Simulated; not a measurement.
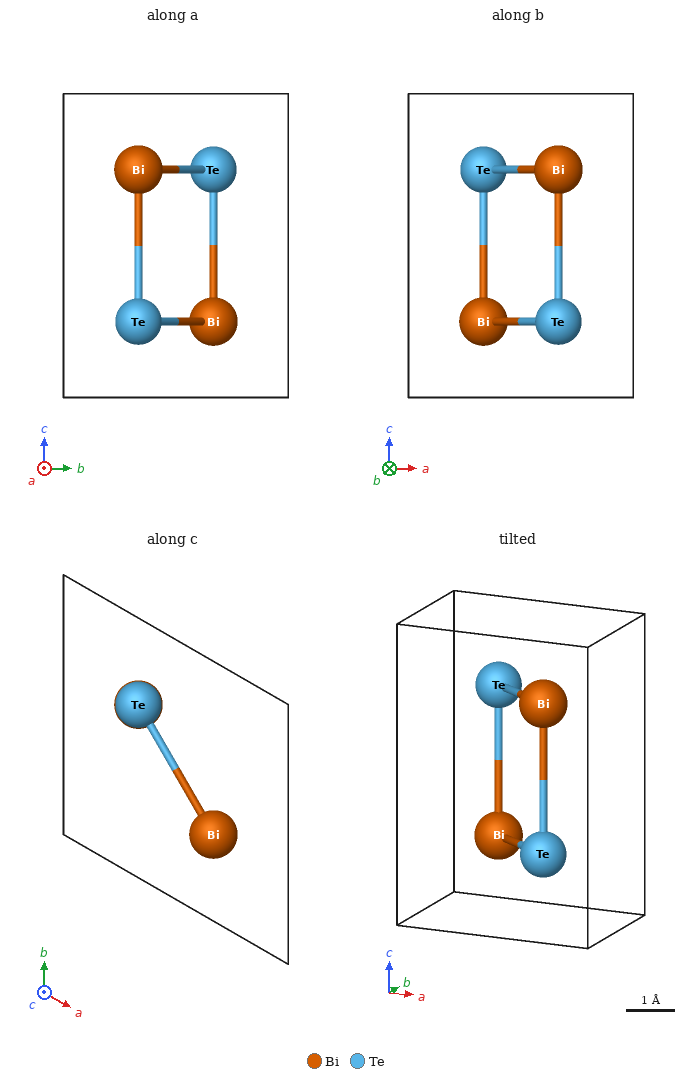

This ball-and-stick model is shown along the a axis, along the b axis, along the c axis and slightly off an axis. Lines trace the edges of the conventional unit cell.

Lattice parameters: a = 5.5061 Å, b = 5.5061 Å, c = 6.4430 Å, α = 90.000°, β = 90.000°, γ = 120.000°.

### Put the structure into a CIF with its space group and independent sites.

```cif
data_structure
_symmetry_space_group_name_H-M 'P 63/m m c'
_symmetry_Int_Tables_number 194
_cell_length_a 5.5061
_cell_length_b 5.5061
_cell_length_c 6.4430
_cell_angle_alpha 90.000
_cell_angle_beta 90.000
_cell_angle_gamma 120.000
_cell_volume 169.16
loop_
_atom_site_label
_atom_site_type_symbol
_atom_site_symmetry_multiplicity
_atom_site_Wyckoff_symbol
_atom_site_fract_x
_atom_site_fract_y
_atom_site_fract_z
_atom_site_occupancy
Bi1 Bi 2 c 0.6667 0.3333 0.7500 1
Te1 Te 2 d 0.6667 0.3333 0.2500 1
```

The initial geometry was a structure type filled with these elements by a generator (whether the compound takes this form wasn't checked). Earlier steps of the study, as a rule a relaxation of our own, may have changed the cell and positions, so they can lie some per cent off the listed ones. It was the input of a calculation with the program.

Run time: the PBEsol single point behind this (4 atoms in its input) took 6.5 s on 2 threads of Arm Neoverse V2, with a peak memory of 0.49 GiB. Launch command: `dft run input.yaml --threads 2 --pin off --max-ram 2662MiB --backend cpu --events-out ev --progress --plain --runs-dir out`. The host was shared, so the time is rough. The program was a development build.
